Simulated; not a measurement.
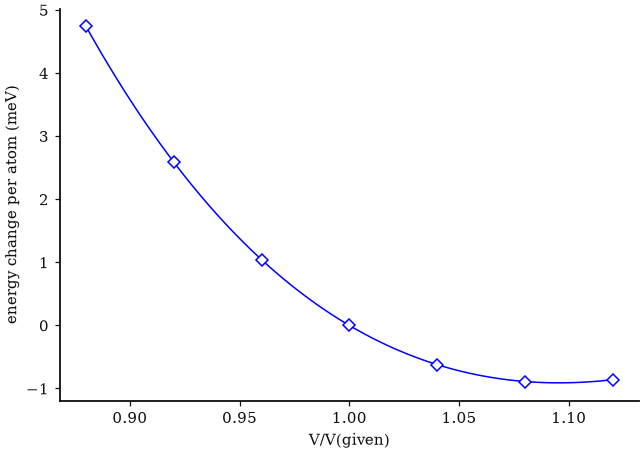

The picture above shows the energy change per atom against V/V(given).

Method: plane-wave DFT, scalar-relativistic PAW made under PBE with cores redone for the functional, no dispersion; the given relaxed cell is scaled uniformly, energy at zero smearing counts from the unscaled cell, pressure at the given Fermi-Dirac smearing is positive in compression. Level: RPBE, no spin polarisation.

Q: For which of these solids was it computed?
A. C, Im-3m (No. 229), 6.8 Å³/atom
B. Hg, Fm-3m (No. 225), 97.3 Å³/atom
C. Mg, Pm-3m (No. 221), 28.5 Å³/atom

A: B, Hg: energy change per atom from −0.89 meV to 4.74 meV, V0 106.6 Å³/atom, B0 0.312 GPa. The others give: Mg, energy change per atom from 0.00 meV to 34.73 meV, V0 28.55 Å³/atom, B0 21.4 GPa; C, energy change per atom from 0.00 meV to 63.06 meV, V0 6.804 Å³/atom, B0 172 GPa.

For Hg, limits of the calculation: no dispersion: the cell expands far past the measured one.

Timing: 21 timed runs behind this (RPBE equation of state) took 0.59 to 1.4 s of wall time each (median 0.81 s), on 2 threads of Arm Neoverse V1 (where recorded). Some hosts were shared, so the times are rough. The program was a development build.
